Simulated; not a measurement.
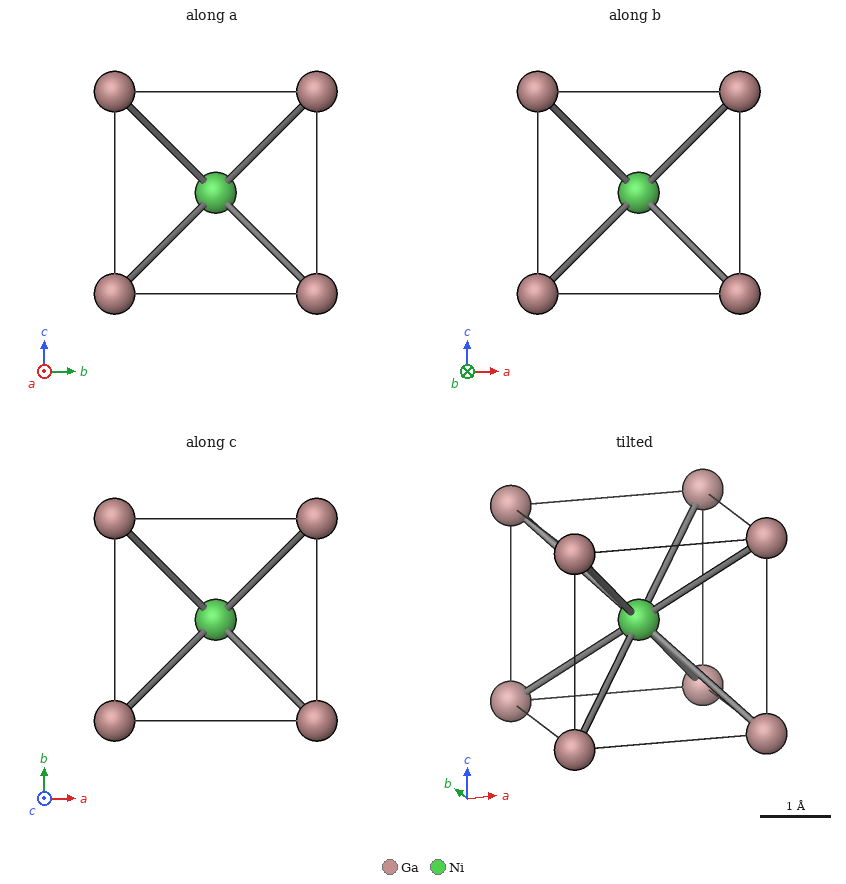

View along the a axis, along the b axis, along the c axis and slightly off an axis, drawn as a ball-and-stick model. The conventional unit cell is outlined; an atom on or near a face, edge or corner is repeated at each equivalent position.

Lattice parameters: a = 2.9199 Å, b = 2.9199 Å, c = 2.9199 Å, α = 90.000°, β = 90.000°, γ = 90.000°.

Q: Set out the cell and atoms as a CIF with its space group and independent sites.

A:
```cif
data_structure
_symmetry_space_group_name_H-M 'P m -3 m'
_symmetry_Int_Tables_number 221
_cell_length_a 2.9199
_cell_length_b 2.9199
_cell_length_c 2.9199
_cell_angle_alpha 90.000
_cell_angle_beta 90.000
_cell_angle_gamma 90.000
_cell_volume 24.89
loop_
_atom_site_label
_atom_site_type_symbol
_atom_site_symmetry_multiplicity
_atom_site_Wyckoff_symbol
_atom_site_fract_x
_atom_site_fract_y
_atom_site_fract_z
_atom_site_occupancy
Ga1 Ga 1 a 0.0000 0.0000 0.0000 1
Ni1 Ni 1 b 0.5000 0.5000 0.5000 1
```

Its origin is a random cell made by a generator, so it need not be a real form of the compound. Earlier steps of the study, as a rule a relaxation of our own, may have changed the cell and positions, so they can lie some per cent off the listed ones. It was set up as input for a calculation with the program.

The PBE phonon run behind this lasted 22 s of wall time on one thread of Intel Xeon 6975P-C (Granite Rapids), with a peak memory of 0.82 GiB. Command: `dft run input.yaml --threads 1 --pin off --max-ram 2560MiB --backend cpu --events-out ev --progress --plain --runs-dir out`. The host was shared, so the time is rough. The program was a development build.
